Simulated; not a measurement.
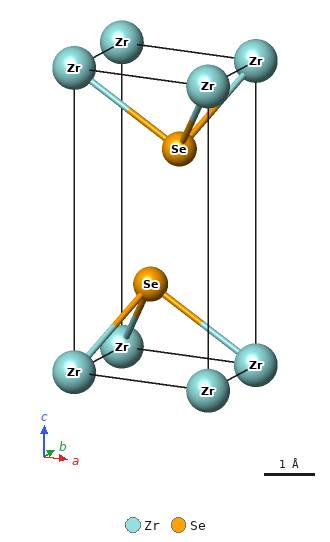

Figure 1. The structure (ball-and-stick view of the cell of the calculation, seen slightly off an axis).

# Band-structure calculation of ZrSe₂ (part 1 of 2)

ZrSe₂ (P-3m1, 3 atoms in the cell), computed with DFT, HSE06, plane waves, PAW, no spin polarisation (unnamed code).

The structure was built on a prototype by a generator. The geometry comes from this level: r2scan-rvv10. Figures and captions count atoms from 1; the log counts them from 0 in places.

**Log**
```
Warning: output.stress: scf.convergence.dr2_threshold = 1e-7 eV (the SCF's general default) is looser than the 3e-10 eV advised for a printed stress (1e-10 eV for each atom of the cell: 3). What an SCF threshold leaves in a stress goes as its square root, and in the free energy as the threshold itself, and one threshold admits the most on a small cell: of the crystals measured, under no hybrid functional and no lock of the moments, on runs that ended without the residual-converged pass, on stresses that held no estimate of that error, the worst erred by over 100 MPa in a component at 1e-7 eV an atom and by under 5 at 1e-10. Set scf.convergence.dr2_threshold to 3e-10 eV or tighter. The threshold is an SCF's pass mark: one that does not reach it within its budget of iterations ends unconverged, or closes short of it on a stop that the run arms, and scf.convergence.dr2_threshold's page says what that costs each kind of run
Warning: output.stress: scf.exx.energy_threshold = 1e-6 eV is looser than the 3e-8 eV advised for a stress under a hybrid functional (1e-8 eV for each atom of the cell: 3). Every SCF of the exchange loop can meet its threshold on dr2 while the loop round them stops early: no threshold on dr2 bounds what that leaves in the stress. Set scf.exx.energy_threshold to 3e-8 eV or tighter. The threshold is the loop's pass mark: a loop that does not reach it within its budget of cycles ends unconverged, and scf.exx.energy_threshold's page has the law
scf.n_extra_bands = 4 over 22 filled bands (N_el = 44.0): the run solves 26 bands
Engine: dft, aarch64-unknown-linux-gnu
Pseudopotentials: kind: paw
Pseudopotential: Zr, paw, valence charge 12, recommended cutoff 420 eV (normal), Zr.paw
Pseudopotential: Se, paw, valence charge 16, recommended cutoff 420 eV (normal), Se.paw
Functional definition: HSE06
  parameter a = 0.25
  parameter omega = 0.11/bohr
  exchange = pbe_x - a*pbe_x_sr(omega) + a*exact_x_sr(omega)
  correlation = pbe_c
davidson cushion auto → on  (no smearing: the cushion is to keep the highest requested band from converging to the state above it; pin scf.eigensolver.cushion to override)
Crystal: 3 atoms, lattice volume = 76.801 Å³
Basis set: ecut = 420 eV, 1521 PW (Γ), exchange–correlation on 54×54×90 points (8 copies of the dense FFT grid, shifted against one another)
Bands: 26, of which v1, the nominal top of the filled ones, is band 22 counted from 1 (21 counted from 0)
Symmetry: 12 space group operations
Space group: P-3m1 (ITA 164), of the structure as read, at distance tolerance 4.3e-5 Å
k-points: 24 of 144
Non-local potential: Zr, projectors of the file, l = 0: 3, l = 1: 2, l = 2: 2, l = 3: 2
Non-local potential: Se, projectors of the file, l = 0: 2, l = 1: 2, l = 2: 3, l = 3: 1
PAW form: soft (Blöchl's): semilocal exchange-correlation on the pseudo side does not see the compensation charge
PAW frozen core: Zr, regenerated for the run's functional, and the local potential with it (the file was generated under x = pbe(κ = 0.804, μ = 0.2195149727645171), c = pbe(β = 0.06672455060314922))
PAW frozen core: Se, regenerated for the run's functional, and the local potential with it (the file was generated under x = pbe(κ = 0.804, μ = 0.2195149727645171), c = pbe(β = 0.06672455060314922))
PAW one-centre angular grid: Zr, 590 points (default); XC on 64 Gauss nodes
PAW one-centre angular grid: Se, 590 points (default); XC on 64 Gauss nodes
Initial density: superposition of atomic densities (neutral atoms: chi_scale 0, normalization atom), corrected by the library's trained network
Initial wavefunctions: pseudopotential atomic-orbital guess
Functional: x = pbe(κ = 0.804, μ = 0.2195149727645171), c = pbe(β = 0.06672455060314922), warm-up for x = pbe(κ = 0.804, μ = 0.2195149727645171) + 0.25 (exact − pbe) at short range (hse, ω = 0.20786987370883472 Å⁻¹), c = pbe(β = 0.06672455060314922); HSE06 as pw.x's `hse` composes it (authors' and Libxc's form: `xc: wpbeh`)
SCF iter   1: F=—  HF=-15126.026159 eV  |F-HF|=—  |Δ(HF+E_count)|=         —  Δρ=1.45e-3  dr2=2.24e-3  ethr=1.77e-3  ⟨swp⟩=5.3  Hψ=2439  notcnv=0
preconditioner: auto → none  [insulator: Δε(μ)=0.317 eV  Ē_g=7.447 eV  n_scr=22 (ndim 8)  ℏωp=16.9 eV  f_vac=0.059]
SCF iter   2: F=—  HF=-15126.027100 eV  |F-HF|=—  |Δ(HF+E_count)|=   9.41e-4  Δρ=9.89e-4  dr2=1.99e-3  ethr=5.09e-6  ⟨swp⟩=4.0  Hψ=2265  notcnv=0  defer=1
SCF iter   3: F=—  HF=-15126.026870 eV  |F-HF|=—  |Δ(HF+E_count)|=   2.31e-4  Δρ=4.87e-4  dr2=4.22e-4  ethr=4.52e-6  ⟨swp⟩=3.4  Hψ=1550  notcnv=0
SCF iter   4: F=—  HF=-15126.026873 eV  |F-HF|=—  |Δ(HF+E_count)|=   3.06e-6  Δρ=2.42e-4  dr2=4.32e-5  ethr=9.60e-7  ⟨swp⟩=3.0  Hψ=1433  notcnv=0
iter 5 solved again at ethr=1.71e-9 eV; its pass at ethr=9.81e-8 eV (dr2=7.51e-7 eV) is discarded
SCF iter   5: F=-15126.026917 eV  HF=-15126.026915 eV  |F-HF|=2.33e-6  |Δ(HF+E_count)|=   4.20e-5  Δρ=4.86e-5  dr2=7.60e-7  ethr=1.71e-9  ⟨swp⟩=4.0  Hψ=3393  notcnv=0
SCF 1 stopped early in 5 iterations: F = -15126.026917 eV  dr2 = 7.60e-7
  greatest PAW one-centre occupation: 1.000 electrons in one spin orbital (limit 2), on the Se atom at site 2 (counted from 0), in its partial waves of l = 2
Initial density: handed on by an earlier stage of this run
Initial wavefunctions: those handed on with the density
Functional: x = pbe(κ = 0.804, μ = 0.2195149727645171) + 0.25 (exact − pbe) at short range (hse, ω = 0.20786987370883472 Å⁻¹), c = pbe(β = 0.06672455060314922); HSE06 as pw.x's `hse` composes it (authors' and Libxc's form: `xc: wpbeh`)
Exchange kernel: α = 0.2500, screened, ω = 0.2079 Å⁻¹, Wigner–Seitz truncation, v(0) = 1046.5713 eV·Å³, q-mesh 6×6×4, nearest image of the exchange supercell L = 22.73 Å, pair-density grid 18×18×27, without the augmentation charges, whose exchange is taken in its separable form by FFT convolution over the k-point mesh (sized by the pseudopotential files, 24×24×45 at the most), smooth part of the exact exchange by density-matrix convolution
Frozen-core exchange: fock
SCF iter   1: F=—  HF=-15131.688552 eV  |F-HF|=—  |Δ(HF+E_count)|=         —  Δρ=9.09e-3  dr2=2.17e-1  ethr=1.73e-8  ⟨swp⟩=9.5  Hψ=3944  notcnv=0
preconditioner: auto → none  [insulator: Δε(μ)=1.175 eV  Ē_g=9.002 eV  n_scr=22 (ndim 8)  ℏωp=16.9 eV  f_vac=0.059]
SCF iter   2: F=—  HF=-15131.676530 eV  |F-HF|=—  |Δ(HF+E_count)|=   1.20e-2  Δρ=9.03e-3  dr2=2.38e-1  ethr=1.73e-8  ⟨swp⟩=7.7  Hψ=3885  notcnv=0
SCF iter   3: F=—  HF=-15131.629474 eV  |F-HF|=—  |Δ(HF+E_count)|=   4.71e-2  Δρ=2.01e-3  dr2=4.32e-3  ethr=1.73e-8  ⟨swp⟩=7.3  Hψ=3606  notcnv=0
SCF iter   4: F=—  HF=-15131.643342 eV  |F-HF|=—  |Δ(HF+E_count)|=   1.39e-2  Δρ=1.40e-3  dr2=1.75e-3  ethr=1.73e-8  ⟨swp⟩=5.0  Hψ=2941  notcnv=0
SCF iter   5: F=—  HF=-15131.642888 eV  |F-HF|=—  |Δ(HF+E_count)|=   4.54e-4  Δρ=5.18e-4  dr2=1.19e-4  ethr=1.73e-8  ⟨swp⟩=5.0  Hψ=2589  notcnv=0
SCF iter   6: F=—  HF=-15131.643143 eV  |F-HF|=—  |Δ(HF+E_count)|=   2.55e-4  Δρ=1.45e-4  dr2=1.50e-5  ethr=1.73e-8  ⟨swp⟩=5.0  Hψ=2123  notcnv=0
SCF iter   7: F=-15131.643140 eV  HF=-15131.643140 eV  |F-HF|=8.72e-8  |Δ(HF+E_count)|=   2.92e-6  Δρ=1.76e-5  dr2=2.23e-6  ethr=1.73e-8  ⟨swp⟩=3.0  Hψ=1601  notcnv=0
SCF 2 stopped early in 7 iterations: F = -15131.643140 eV  dr2 = 2.23e-6
  Residual-converged pass: ⟨swp⟩=3.9  Hψ=1889  notcnv=0  max |occ|·‖R‖ = 6.5e-6 eV (tolerance 6.7e-6 eV)  dr2=2.24e-6  dr2_onsite=2.23e-8  max |Δocc| = 0.0e0
hybrid outer 1: dexx = +1.691e-2 eV, tail = 1.21e-4 eV
Exchange kernel: α = 0.2500, screened, ω = 0.2079 Å⁻¹, Wigner–Seitz truncation, v(0) = 1046.5713 eV·Å³, q-mesh 6×6×4, nearest image of the exchange supercell L = 22.73 Å, pair-density grid 18×18×27, without the augmentation charges, whose exchange is taken in its separable form by FFT convolution over the k-point mesh (sized by the pseudopotential files, 24×24×45 at the most), smooth part of the exact exchange by density-matrix convolution
Frozen-core exchange: fock
SCF iter   1: F=—  HF=-15131.643429 eV  |F-HF|=—  |Δ(HF+E_count)|=         —  Δρ=5.00e-5  dr2=1.30e-6  ethr=1.37e-6  ⟨swp⟩=2.2  Hψ=1396  notcnv=0
preconditioner: auto → none  [insulator: Δε(μ)=0.954 eV  Ē_g=8.768 eV  n_scr=22 (ndim 8)  ℏωp=16.9 eV  f_vac=0.061]
SCF iter   2: F=—  HF=-15131.643430 eV  |F-HF|=—  |Δ(HF+E_count)|=   1.32e-6  Δρ=2.57e-5  dr2=4.29e-7  ethr=2.66e-9  ⟨swp⟩=4.0  Hψ=2343  notcnv=0
SCF iter   3: F=—  HF=-15131.643430 eV  |F-HF|=—  |Δ(HF+E_count)|=   8.70e-8  Δρ=1.06e-5  dr2=1.46e-7  ethr=6.79e-10  ⟨swp⟩=2.9  Hψ=1428  notcnv=0
SCF iter   4: F=—  HF=-15131.643431 eV  |F-HF|=—  |Δ(HF+E_count)|=   8.03e-7  Δρ=6.36e-6  dr2=3.84e-8  ethr=6.95e-11  ⟨swp⟩=4.8  Hψ=2470  notcnv=0
SCF iter   5: F=—  HF=-15131.643431 eV  |F-HF|=—  |Δ(HF+E_count)|=   1.06e-8  Δρ=1.16e-6  dr2=2.41e-9  ethr=6.95e-11  ⟨swp⟩=3.0  Hψ=1524  notcnv=0
SCF iter   6: F=-15131.643431 eV  HF=-15131.643431 eV  |F-HF|=3.29e-10  |Δ(HF+E_count)|=   1.81e-8  Δρ=9.08e-7  dr2=5.53e-10  ethr=1.03e-12 (applied; sched 1.00e-12)  ⟨swp⟩=5.6  Hψ=2519  notcnv=0
SCF 3 converged in 6 iterations: F = -15131.643431 eV  dr2 = 5.53e-10
  Residual-converged pass: ⟨swp⟩=2.0  Hψ=1100  notcnv=0  max |occ|·‖R‖ = 5.4e-7 eV (tolerance 5.4e-7 eV)  dr2=5.53e-10  dr2_onsite=2.65e-10  max |Δocc| = 0.0e0
hybrid outer 2: dexx = +1.122e-6 eV, tail = 3.10e-8 eV, Δε = 1.56e-3 eV (about 4.97e-5 eV left of the loop's levels), ΔF = 1.36e-2 eV/Å (tail 1.99e-3)
Exchange kernel: α = 0.2500, screened, ω = 0.2079 Å⁻¹, Wigner–Seitz truncation, v(0) = 1046.5713 eV·Å³, q-mesh 6×6×4, nearest image of the exchange supercell L = 22.73 Å, pair-density grid 18×18×27, without the augmentation charges, whose exchange is taken in its separable form by FFT convolution over the k-point mesh (sized by the pseudopotential files, 24×24×45 at the most), smooth part of the exact exchange by density-matrix convolution
Frozen-core exchange: fock
SCF iter   1: F=—  HF=-15131.643431 eV  |F-HF|=—  |Δ(HF+E_count)|=         —  Δρ=2.03e-6  dr2=1.70e-9  ethr=3.52e-10  ⟨swp⟩=3.9  Hψ=1478  notcnv=0
preconditioner: auto → none  [insulator: Δε(μ)=0.954 eV  Ē_g=8.767 eV  n_scr=22 (ndim 8)  ℏωp=16.9 eV  f_vac=0.061]
SCF iter   2: F=-15131.643431 eV  HF=-15131.643431 eV  |F-HF|=8.91e-11  |Δ(HF+E_count)|=  1.33e-10  Δρ=4.79e-7  dr2=1.79e-10  ethr=3.68e-12  ⟨swp⟩=4.0  Hψ=2222  notcnv=0
SCF 4 converged in 2 iterations: F = -15131.643431 eV  dr2 = 1.79e-10
  Residual-converged pass: ⟨swp⟩=3.0  Hψ=1338  notcnv=0  max |occ|·‖R‖ = 5.5e-7 eV (tolerance 5.6e-7 eV)  dr2=1.80e-10  dr2_onsite=6.00e-11  max |Δocc| = 0.0e0
```

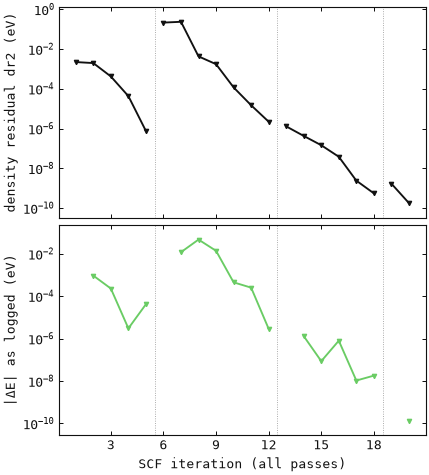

Figure 2. Convergence of the self-consistent field: density residual dr2 and size of the energy change against the SCF iteration. The run starts with a semilocal functional; after that each stretch between dotted lines is one SCF of the hybrid functional between two exact rebuilds of the exchange operator by the outer loop. Early passes are stopped at a loose threshold. The passes take 5, 7, 6 and 2 iterations.

```
hybrid outer 3: dexx = +5.801e-10 eV, tail = 4.90e-10 eV, Δε = 4.77e-5 eV (about 9.75e-6 eV left of the loop's levels), ΔF = 4.96e-5 eV/Å (tail 1.95e-4)
the search or the solves at the SCF's close seem to have found levels that the self-consistency loop had missed (the run counts 1). By its estimate they hold under 1e-12 electrons; where the run keeps them, the occupations were computed again with them
NSCF: frozen V_eff on 8 k-points
hybrid SCF converged: 3 outer / 15 inner (+5 warm-up), last move |dexx| = 5.80e-10 eV, tail = 4.90e-10 eV
Stability not checked: this state was not tested for a lower state beside it, because the functional holds exact exchange (a hybrid, or Hartree-Fock), whose exchange loop this test does not read (fock_operator; see scf.lower_state_search)
Free energy (F): -15131.643431 eV
Frozen-core exchange: fock
Harris-Foulkes:  -15131.643431 eV  (|F-HF|=8.91e-11)
Internal energy: -15131.643431 eV  (E = F + TS)
E sigma→0 (E₀):  -15131.643431 eV
Fermi energy:    8.409015 eV
--- Per-component energies (eV) ---
  E_band       = -1014.075197
  E_kinetic    = 567.892759
  E_local      = -5831.521165  (includes V_loc(G=0)·N_el)
  E_nonlocal   = -1116.851013
  E_hartree    = 2756.076572
  E_xc         = -298.074462
  E_vxc        = -310.441768  (∫ρ·V_xc dr)
  E_exx        = -168.041929  (= α·E_x^exact, valence–valence)
  E_paw        = -6681.482428  (= ΣΔE_a)
  E_vpaw       = 500.777691  (= ΣTr[D̂ρ^β])
  E_aug_tail   = -0.001174  (compensation charges beyond the density's cutoff)
  E_ewald      = -4357.104532
  E_core_change = -2.536059  (= ΣΔE_core)
  E_smearing   = -0.000000  (= −TS)
  E_closure    = 0.000000  (closes the sum)
  Σ components = -15131.643431   (vs F -15131.643431, Δ=0.00e0)
--- Forces (eV/Å), atoms counted from 1 ---
  atom   1  Zr     0.00000000    -0.00000000     0.00000000
  atom   2  Se    -0.00000000    -0.00000000    -0.13674260
  atom   3  Se     0.00000000     0.00000000     0.13674260
  max |Σ_I F_I| component: 2.31e-18 eV/Å
--- Stress (GPa, compression-positive) ---
        0.167449       0.000000      -0.000000
        0.000000       0.167449       0.000000
       -0.000000       0.000000       0.671500
  P = ⅓ Tr σ = 0.3355 GPa (3.355 kbar)
--- Band table (eV; the first three rows and the last of 24) ---
  k-point 0: bands = ["-44.6300", "-42.2216", "-42.2216", "-42.2212", "-42.2212", "-42.2171", "-42.2168", "-42.2122", "-42.2122", "-42.2121", "-42.2121", "-21.2854", "-21.1492", "-21.1492", "-6.1238", "-4.6855", "3.1541", "5.4129", "5.4129", "8.3580", "8.3580", "8.4090", "10.2022", "10.2022", "10.7288", "13.4759"]
  k-point 1: bands = ["-44.6300", "-42.2216", "-42.2216", "-42.2213", "-42.2213", "-42.2170", "-42.2168", "-42.2122", "-42.2122", "-42.2120", "-42.2120", "-21.2855", "-21.1492", "-21.1492", "-5.9946", "-4.8857", "3.6552", "5.4414", "5.4414", "7.3060", "8.2595", "8.2595", "10.1867", "10.1867", "11.0354", "13.6972"]
  k-point 2: bands = ["-44.6300", "-42.2216", "-42.2216", "-42.2213", "-42.2213", "-42.2170", "-42.2169", "-42.2123", "-42.2123", "-42.2120", "-42.2120", "-21.2856", "-21.1492", "-21.1492", "-5.8005", "-5.1477", "4.4799", "5.4712", "5.4712", "6.0879", "8.1637", "8.1637", "10.1706", "10.1706", "11.1600", "13.9350"]
  k-point 23: bands = ["-44.6165", "-42.2217", "-42.2214", "-42.2214", "-42.2180", "-42.2164", "-42.2164", "-42.2117", "-42.2117", "-42.2117", "-42.2115", "-21.3037", "-21.3037", "-21.2278", "-4.7431", "-4.7431", "4.2531", "4.2531", "4.6627", "5.6834", "6.1458", "6.1458", "11.0563", "11.4409", "11.4409", "14.1462"]
```

**File bands.tsv**
```
# k_distance	band_0	band_1	band_2	band_3	band_4	band_5	band_6	band_7	band_8	band_9	band_10	band_11	band_12	band_13	band_14	band_15	band_16	band_17	band_18	band_19	band_20	band_21	band_22	band_23	band_24	band_25
# fermi_ev = 8.409015
# lock_threshold_ev = 1e-6
# [0, 0, 0] at k_distance = 0.000000
# [0.5, 0, 0] at k_distance = 0.957627
# [0.3333333333, 0.3333333333, 0] at k_distance = 1.510513
# [0, 0, 0.5] at k_distance = 2.727537
# [0.5, 0, 0.5] at k_distance = 3.685164
# [0.3333333333, 0.3333333333, 0.5] at k_distance = 4.238050
# [-0.046875, 0.020833, 0] at k_distance = 5.496121
# [0, 0.5, 0.5] at k_distance = 6.587491
# levels_relative_to = fermi_ev
# free_energy_ev = -15131.643431
```

The HSE06 single point behind this (3 atoms in its input) took 93 s of wall time on 4 threads of Arm Neoverse V1, with a peak memory of 2.1 GiB. Command: `dft run input.yaml --threads 4 --pin off --max-ram 7372MiB --backend cpu --events-out ev --progress --plain --runs-dir out`. The host was shared with other jobs. The unnamed code was a development build.
